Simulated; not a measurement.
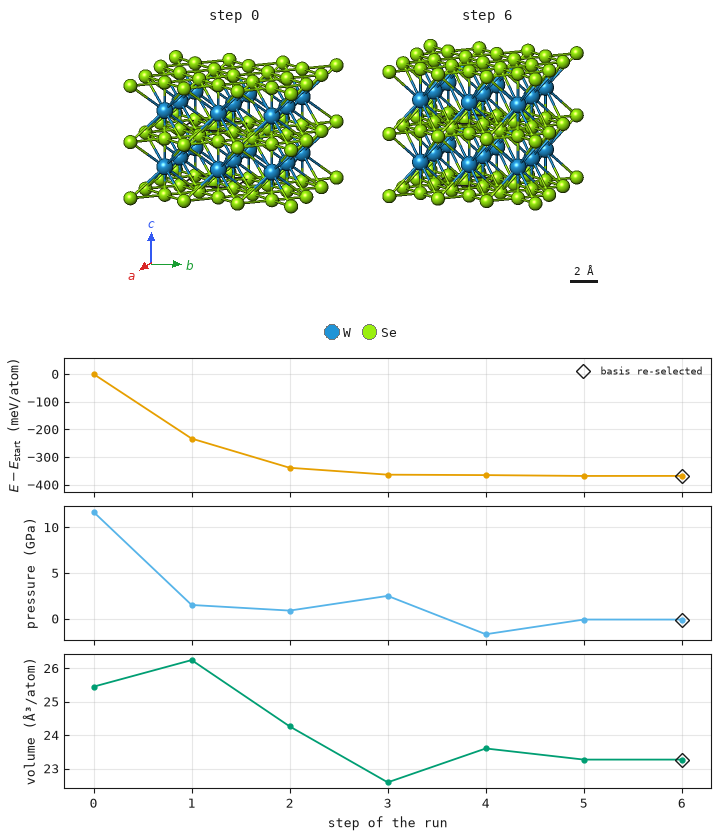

First and last geometry of a relaxation of a crystal of WSe2 (a generated structure, set up in P4/mmm) (coarse preliminary run), with the history of the run. The picture is a ball-and-stick view of the cell of the calculation, repeated 2 × 2 × 2 with one cell outlined, seen slightly off an axis.

These are results of DFT PBE, scalar-relativistic, plane waves, PAW, not measurements. (plane-wave cutoff 420 eV; k-point mesh 4 × 4 × 4; occupations gaussian; smearing width 0.1 eV; no spin polarisation; cell and atoms relaxed; force threshold 0.04 eV/Å; at most 70 steps)

Q: Read the history and describe the run.

A: It converged. The atoms keep their places relative to the cell (all moves are under 0.005 Å). The volume changes by −8.6 %, with a = b 4.206 → 3.825 Å (−9.1 %), c 4.315 → 4.771 Å (+10.6 %). Among the contacts that change: Se–Se 2.974 → 2.705 Å, Se–W 2.158 → 2.386 Å, Se–W 3.674 → 3.606 Å. The space group stays P4/mmm (No. 123). After 5 accepted moves (6 points after the start) the energy has fallen by 368 meV per atom. All forces vanish by symmetry, so only the cell relaxes. Pressure: 11.68 GPa at the start and −0.10 GPa at the end. At 1 point the geometry stayed and the basis and grid were re-selected for the new cell (energy shift of 0.1 meV per atom at most each time).

Limits of the set-up: the k-point mesh may be coarse for a cell with partly filled bands.

Time and hardware: the PBE cell relaxation behind this (3 atoms in its input) needed 12 s on one thread of AMD EPYC 7R43 (Zen 3), with a peak memory of 0.42 GiB. The command was `dft run input.yaml --threads 1 --pin off --max-ram 2560MiB --backend cpu --events-out ev --progress --plain --runs-dir out`. The host was shared, and the program was a development build.
